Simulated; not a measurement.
```xyz
6
Lattice="3.8166 0.0000 0.0000 0.0000 5.6177 0.0000 0.0000 0.0000 6.3310" Properties=species:S:1:pos:R:3 pbc="T T T"
Y     1.9083    0.0000    5.1884
Y     0.0000    2.8088    1.1426
H     0.0000    0.0000    4.2562
H     1.9083    2.8088    2.0748
Se    1.9083    2.8088    5.2833
Se    0.0000    0.0000    1.0477
```

Space group Pmmn; a cell that goes back to a database of computed crystals (as listed there, or changed since), not necessarily the ambient phase; started from the AlClO-59 prototype, which need not be the ambient phase.

Theory: DFT, r2SCAN+rVV10, plane waves, PAW.

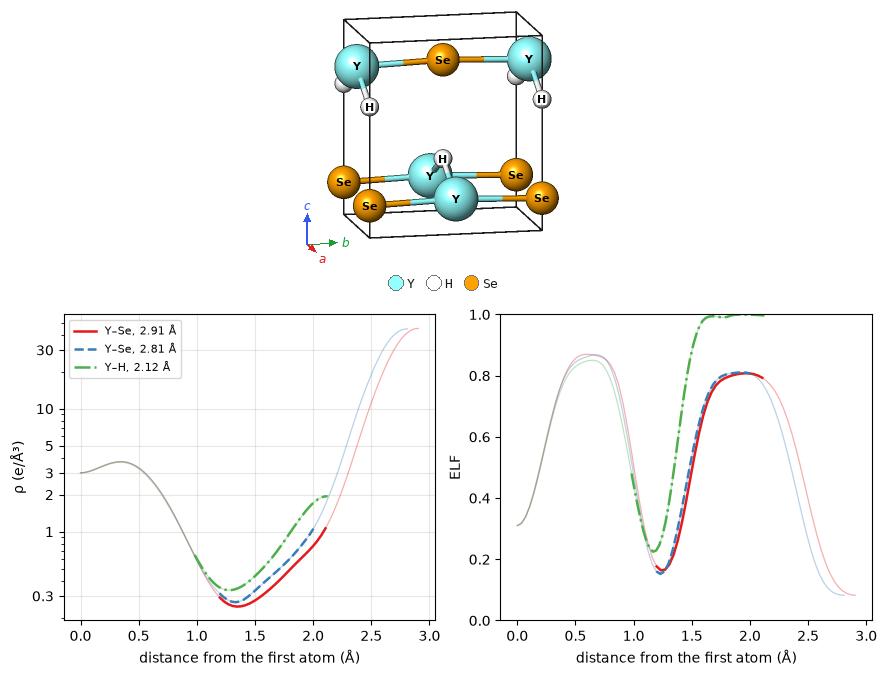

YHSe. Valence electron density and ELF along straight lines between neighbouring atoms. Thin, pale parts lie inside the atomic spheres. The structure is drawn too.

Core electrons are frozen (PAW), and the valence fields are smoothed inside the atomic spheres.

> What can be read from the curves?

Y–Se (2.91 Å): the density is about 0.26 e/Å³ at the midpoint; the ELF is about 0.40 at the midpoint; a largely ionic contact.
Y–Se (2.81 Å): the density is about 0.28 e/Å³ at the midpoint; the ELF is about 0.35 at the midpoint: a closed-shell, largely ionic contact.
Y–H (2.12 Å): ρ is about 0.48 e/Å³ halfway; the ELF climbs to about 1 towards the hydrogen.

The r2SCAN+rVV10 relaxation behind this (6 atoms in its input) took 96 s of wall time on 2 threads of Arm Neoverse V1, with a peak memory of 0.89 GiB. Launch command: `dft run input.yaml --threads 2 --pin off --max-ram 2211MiB --backend cpu --events-out ev --progress --plain --runs-dir out`. The host was shared with other jobs. The program was a development build.
